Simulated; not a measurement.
# SnO$_{2}$: a changed input and its effect

System: SnO$_{2}$ (3 atoms in the cell).
Method of run 1: DFT PBE, scalar-relativistic, plane waves, PAW, no spin polarisation.

The structure was made by a generator, so it may or may not be a known phase. Text and figures count atoms from 1; the logs count them from 0 in places.

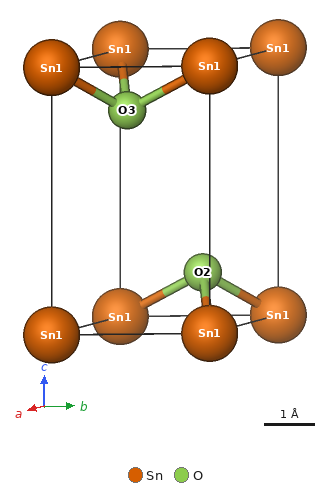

Fig. 1: The structure as given in the input (ball-and-stick view of the cell of the calculation, seen at an oblique angle; atoms are numbered from 1 in the order of the input). An atom can appear more than once, as a periodic image.

### Input file, run 1
```yaml
crystal:
  lattice:
    - [3.227795624, 0.0, 0.0]
    - [-1.613897812, 2.7953530086, 0.0]
    - [0.0, 0.0, 5.4898739544]
  atoms:
    - { symbol: Sn, position: [0.0, 0.0, 0.0] }
    - { symbol: O, position: [0.3333333333, 0.6666666667, 0.184288327] }
    - { symbol: O, position: [0.6666666667, 0.3333333333, 0.815711673] }
basis:
  ecutwfc: 420
kpoints:
  mp_grid: { grid: [12, 12, 6] }
  band_path:
    path:
      - [[0.0, 0.0, 0.0], [0.5, 0.0, 0.0], [0.33333333, 0.33333333, 0.0], [0.0, 0.0, 0.0], [0.0, 0.0, 0.5], [0.5, 0.0, 0.5], [0.33333333, 0.33333333, 0.5], [0.0, 0.0, 0.5]]
      - [[0.5, 0.0, 0.5], [0.5, 0.0, 0.0]]
      - [[0.33333333, 0.33333333, 0.5], [0.33333333, 0.33333333, 0.0]]
    npoints: 14
hamiltonian:
  xc: pbe
scf:
  occupations: { method: gaussian, width: 0.02 }
  n_extra_bands: 7
output:
  forces: true
  stress: true
  eigenvalues: true
  populations: true
  dos: { projected: true, de: 0.02, nscf_kmesh: { grid: [18, 18, 9] } }
  bader: true
  write_density: true
  write_potential: true
  elf: true
  volumetric_format: npy
```

Command:
```bash
dft run input.yaml --threads 1 --pin off --max-ram 2560MiB --backend cpu --events-out ev --progress --plain --runs-dir out
```

Hardware: 1 thread of Arm Neoverse V1, 24 GiB of memory available, shared host.

### Output, shortened to warnings, some set-up lines, iterations and results (run 1)
```
Basis set: ecut = 420 eV, 979 PW (Γ), exchange–correlation on 48×48×80 points (8 copies of the dense FFT grid, shifted against one another)
Symmetry: 12 space group operations
k-points: 100 of 864
Initial density: superposition of atomic densities (neutral atoms: chi_scale 0, normalization atom), corrected by the library's trained network
[...]
SCF iter   1: F=—  HF=-7158.527211 eV  |F-HF|=—  |Δ(HF+E_count)|=         —  Δρ=2.33e-3  dr2=1.68e-3  ethr=1.77e-3  ⟨swp⟩=6.2  Hψ=10825  notcnv=0
SCF iter   2: F=—  HF=-7158.526832 eV  |F-HF|=—  |Δ(HF+E_count)|=   3.78e-4  Δρ=1.07e-3  dr2=1.74e-4  ethr=6.47e-6  ⟨swp⟩=2.0  Hψ=4644  notcnv=0  defer=147
SCF iter   3: F=—  HF=-7158.526967 eV  |F-HF|=—  |Δ(HF+E_count)|=   1.35e-4  Δρ=3.81e-4  dr2=3.69e-5  ethr=6.70e-7  ⟨swp⟩=2.0  Hψ=3399  notcnv=0  defer=147
SCF iter   4: F=—  HF=-7158.527016 eV  |F-HF|=—  |Δ(HF+E_count)|=   4.82e-5  Δρ=2.12e-4  dr2=1.53e-5  ethr=1.42e-7  ⟨swp⟩=2.0  Hψ=2595  notcnv=0  defer=147
SCF iter   5: F=—  HF=-7158.527015 eV  |F-HF|=—  |Δ(HF+E_count)|=   1.11e-6  Δρ=3.51e-5  dr2=3.17e-7  ethr=5.90e-8  ⟨swp⟩=2.0  Hψ=2376  notcnv=0  defer=147
SCF iter   6: F=-7158.527015 eV  HF=-7158.527015 eV  |F-HF|=1.13e-8  |Δ(HF+E_count)|=   5.36e-7  Δρ=6.51e-6  dr2=9.75e-9  ethr=3.85e-10  ⟨swp⟩=13.2  Hψ=15037  notcnv=0
SCF 1 converged in 6 iterations: F = -7158.527015 eV  dr2 = 9.75e-9
NSCF: frozen V_eff on 129 k-points
NSCF: frozen V_eff on 293 k-points
SCF converged after 6 iterations
Free energy (F): -7158.527015 eV
Harris-Foulkes:  -7158.527015 eV  (|F-HF|=1.13e-8)
Internal energy: -7158.527015 eV  (E = F + TS)
E sigma→0 (E₀):  -7158.527015 eV
Fermi energy:    5.373559 eV
--- Per-component energies (eV) ---
  E_band       = -178.245265
  E_kinetic    = 537.629617
  E_local      = -2548.517487  (includes V_loc(G=0)·N_el)
  E_nonlocal   = 66.360408
  E_hartree    = 1244.758017
  E_xc         = -526.993416
  E_vxc        = -281.137666  (∫ρ·V_xc dr)
  E_paw        = -4462.353007  (= ΣΔE_a)
  E_vpaw       = -442.101724  (= ΣTr[D̂ρ^β])
  E_aug_tail   = 0.004817  (compensation charges beyond the density's cutoff)
  E_ewald      = -1469.415964
  E_smearing   = -0.000000  (= −TS)
  E_closure    = -0.000000  (closes the sum)
  Σ components = -7158.527015   (vs F -7158.527015, Δ=0.00e0)
--- Forces (eV/Å), atoms counted from 1 ---
  atom   1  Sn     0.00000000     0.00000000     0.00000000
  atom   2  O     -0.00000000     0.00000000    -0.00069915
  atom   3  O     -0.00000000    -0.00000000     0.00069915
  max |Σ_I F_I| component: 3.70e-17 eV/Å
--- Stress (GPa, compression-positive) ---
        0.018389       0.000000      -0.000000
        0.000000       0.018389      -0.000000
       -0.000000       0.000000       0.022208
  P = ⅓ Tr σ = 0.0197 GPa (0.197 kbar)
--- Löwdin populations: 3 sites ---
  site symbol       q [e]
     0     Sn     12.3172
     1      O      6.7691
     2      O      6.7691
  spilling = 0.005561 (of n_electrons = 26.000000)
--- Bader charges: 3 sites ---
  site symbol  charge [e]  shift [e]
     0     Sn      2.3598     0.0121
     1      O     -1.1799     0.0061
     2      O     -1.1799     0.0061
  estimated error of the sums over rays = 2.3e-4 e
```

For run 2 the input was changed thus:
```diff
-  ecutwfc: 420
+  ecutwfc: 500
-  xc: pbe
+  xc: r2scan
-  write_density: true
-  write_potential: true
-  elf: true
-  volumetric_format: npy
```

Predict how the results change.

The total energies belong to different methods, so their difference says nothing on which is more stable or more accurate. The gap on the mesh goes from 2.30 to 2.81 eV. The pressure goes from 0.02 to −5.59 GPa. The largest force goes from 0.001 to 0.532 eV/Å. The functional changes from PBE to r2SCAN. The number of SCF iterations is the same. The plane waves at Γ go from 979 to 1275. On the same kind of shared host run 2 took about 1.5 times as long.

### Output, shortened to warnings, some set-up lines, iterations and results (run 2)
```
Basis set: ecut = 500 eV, 1275 PW (Γ), exchange–correlation on 96×96×180 points (64 copies of the dense FFT grid, shifted against one another)
Symmetry: 12 space group operations
k-points: 100 of 864
Initial density: superposition of atomic densities (neutral atoms: chi_scale 0, normalization atom), corrected by the library's trained network
[...]
SCF iter   1: F=—  HF=-7175.432822 eV  |F-HF|=—  |Δ(HF+E_count)|=         —  Δρ=9.55e-3  dr2=4.02e-2  dr2_τ=1.13e-1  ethr=1.77e-3  ⟨swp⟩=6.3  Hψ=10997  notcnv=0  defer=1
SCF iter   2: F=—  HF=-7175.482595 eV  |F-HF|=—  |Δ(HF+E_count)|=   4.98e-2  Δρ=5.46e-3  dr2=5.24e-3  dr2_τ=1.43e-3  ethr=1.55e-4  ⟨swp⟩=3.0  Hψ=4553  notcnv=0  defer=151
SCF iter   3: F=—  HF=-7175.482366 eV  |F-HF|=—  |Δ(HF+E_count)|=   2.29e-4  Δρ=1.99e-3  dr2=1.47e-3  dr2_τ=1.22e-4  ethr=2.01e-5  ⟨swp⟩=2.1  Hψ=3037  notcnv=0  defer=151
SCF iter   4: F=—  HF=-7175.482210 eV  |F-HF|=—  |Δ(HF+E_count)|=   1.56e-4  Δρ=4.14e-4  dr2=6.94e-5  dr2_τ=7.06e-6  ethr=5.65e-6  ⟨swp⟩=2.5  Hψ=3022  notcnv=0  defer=151
SCF iter   5: F=—  HF=-7175.482194 eV  |F-HF|=—  |Δ(HF+E_count)|=   1.59e-5  Δρ=6.97e-5  dr2=6.97e-7  dr2_τ=1.84e-7  ethr=2.67e-7  ⟨swp⟩=2.3  Hψ=2579  notcnv=0  defer=151
SCF iter   6: F=-7175.482195 eV  HF=-7175.482194 eV  |F-HF|=4.47e-8  |Δ(HF+E_count)|=   3.81e-7  Δρ=1.83e-5  dr2=6.38e-8  dr2_τ=7.31e-9  ethr=3.85e-10  ⟨swp⟩=10.4  Hψ=10386  …
SCF 1 converged in 6 iterations: F = -7175.482195 eV  dr2 = 6.38e-8
NSCF: frozen V_eff on 129 k-points
NSCF: frozen V_eff on 293 k-points
SCF converged after 6 iterations
Free energy (F): -7175.482195 eV
Harris-Foulkes:  -7175.482194 eV  (|F-HF|=4.47e-8)
Internal energy: -7175.482195 eV  (E = F + TS)
E sigma→0 (E₀):  -7175.482195 eV
Fermi energy:    5.199394 eV
--- Per-component energies (eV) ---
  E_band       = -198.720742
  E_kinetic    = 538.800543
  E_local      = -2548.600095  (includes V_loc(G=0)·N_el)
  E_nonlocal   = 64.788270
  E_hartree    = 1246.141192
  E_xc         = -517.446904
  E_vxc        = -311.248317  (∫ρ·V_xc dr)
  E_paw        = -4490.422655  (= ΣΔE_a)
  E_vpaw       = -454.916473  (= ΣTr[D̂ρ^β])
  E_aug_tail   = 0.001980  (compensation charges beyond the density's cutoff)
  E_vtau       = 20.181031  (kinetic-family band-sum trace: ∫τ·v_τ [+ j·A + Jᵃ·Aᵃ] dr)
  E_ewald      = -1469.415964
  E_core_change = 0.671438  (= ΣΔE_core)
  E_smearing   = -0.000000  (= −TS)
  E_closure    = 0.000000  (closes the sum)
  Σ components = -7175.482195   (vs F -7175.482195, Δ=0.00e0)
--- Forces (eV/Å), atoms counted from 1 ---
  atom   1  Sn     0.00000000     0.00000000     0.00000000
  atom   2  O     -0.00000000     0.00000000    -0.53212286
  atom   3  O      0.00000000    -0.00000000     0.53212286
  max |Σ_I F_I| component: 5.30e-31 eV/Å
--- Stress (GPa, compression-positive) ---
       -6.377136       0.000000      -0.000000
        0.000000      -6.377136      -0.000000
       -0.000000      -0.000000      -4.025460
  P = ⅓ Tr σ = -5.5932 GPa (-55.932 kbar)
--- Löwdin populations: 3 sites ---
  site symbol       q [e]
     0     Sn     12.2223
     1      O      6.8124
     2      O      6.8124
  spilling = 0.005881 (of n_electrons = 26.000000)
--- Bader charges: 3 sites ---
  site symbol  charge [e]  shift [e]
     0     Sn      2.4891     0.0125
     1      O     -1.2445     0.0062
     2      O     -1.2445     0.0062
  estimated error of the sums over rays = 2.6e-4 e
```

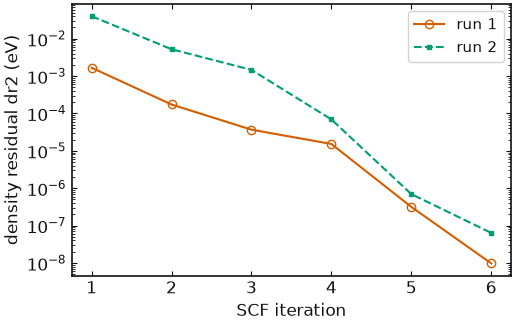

Fig. 2: Convergence of the two runs: density residual dr2 against the SCF iteration. Run 1 takes 6 iterations in all, and run 2 takes 6.

### The two runs side by side

```tsv
quantity	run 1	run 2
outcome	converged	converged
free energy per atom (eV)	−2386.1757	−2391.8274
gap on the mesh (eV)	2.30	2.81
pressure (GPa)	0.02	−5.59
largest force (eV/Å)	0.001	0.532
SCF iterations	6	6
irreducible k-points	100	100
plane waves at Γ	979	1275
wall time (shared host)	39 s	58 s
```

For run 2: The cell is under a tension of 5.6 GPa at this level, so it is not at its volume of zero pressure.
